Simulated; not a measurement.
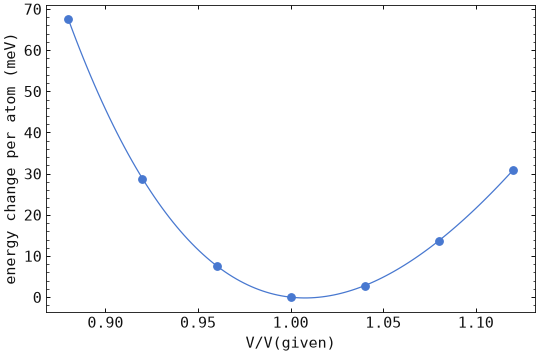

The figure shows the energy change per atom against V/V(given).

How it was computed, with an electronic-structure code: plane-wave DFT, scalar-relativistic PAW made under PBE with cores redone for the functional, no dispersion; the given relaxed cell is scaled uniformly, energy at zero smearing counts from the unscaled cell, pressure at the given Fermi-Dirac smearing is positive in compression. Level: PBEsol, no spin polarisation.

Question: For which of these solids was it computed?
A. Tl, P6/mmm (No. 191), 28.8 Å³/atom
B. Sn, P6/mmm (No. 191), 26.3 Å³/atom
C. Au, Pm-3m (No. 221), 19.6 Å³/atom

Answer: A, Tl: energy change per atom from 0.00 meV to 67.50 meV, V0 29 Å³/atom, B0 34.7 GPa. The others give: Sn, energy change per atom from 0.00 meV to 92.34 meV, V0 26.55 Å³/atom, B0 53.5 GPa; Au, energy change per atom from 0 meV to 155 meV, V0 19.58 Å³/atom, B0 131 GPa.

Cost: 21 timed runs behind this (PBEsol equation of state) took 0.83 to 5.1 s of wall time each (median 2.5 s), on 2 threads of Arm Neoverse V1 or Arm Neoverse V2 (where recorded). Some hosts were shared, and the program was a development build.
